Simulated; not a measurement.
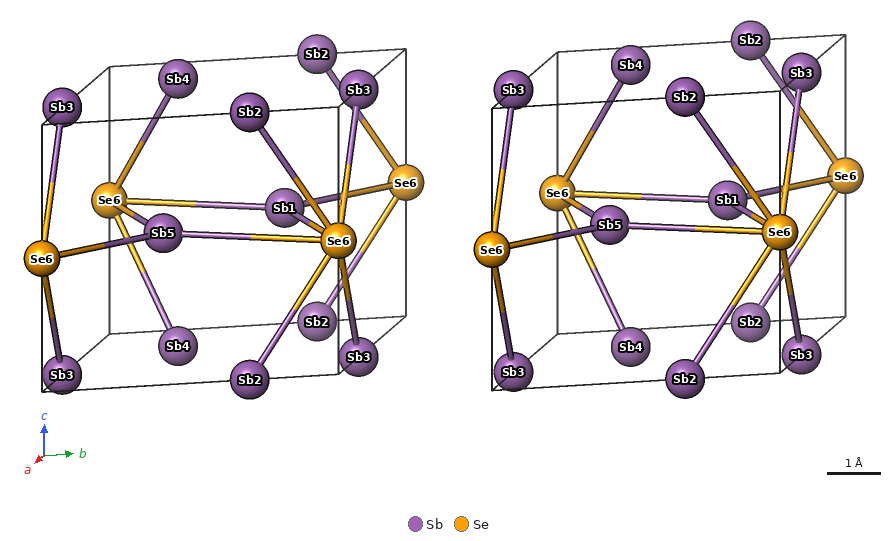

Two geometries of a crystal of Sb₅Se (a generated structure, set up in P-62m), drawn at one scale. One is the start of a relaxation, the other its converged end. Style: ball-and-stick. Shown: the cell of the calculation, slightly off an axis.

Level of theory: DFT PBE, scalar-relativistic, plane waves, PAW. Settings: plane-wave cutoff 420 eV; k-point mesh 6 × 6 × 8; occupations gaussian; smearing width 0.1 eV; no spin polarisation; cell and atoms relaxed; force threshold 0.01 eV/Å; at most 80 steps.

Which geometry has the lower energy?

Answer. The left one is the relaxed one. After 9 accepted moves (13 points after the start) the energy has fallen by 11.0 meV per atom. The largest force component goes from 0.033 to 0.0016 eV/Å. The pressure goes from −0.30 to −0.02 GPa. The line search rejected the trial steps at points 6, 7, 9 of the run, counted from 0. At 1 point the geometry stayed and the basis and grid were re-selected for the new cell (energy shift of less than 0.05 meV per atom at most each time). The largest moves relative to the cell, 0.18 Å, are those of Sb2, Sb3 and Sb4. Sb3 goes along +a. Se stays in place. Cell: a = b 5.777 → 5.947 Å (+2.9 %), c 5.498 → 5.212 Å (−5.2 %). Volume +0.5 %. Among the contacts that change: Sb2–Se6 3.343 → 3.157 Å, Sb1–Se6 3.335 → 3.434 Å. The space group stays P-62m (No. 189). The run took 4.8 min on 1 thread of Intel(R) Xeon(R) Platinum 8488C (Sapphire Rapids), on a shared host, peak memory 0.62 GiB.
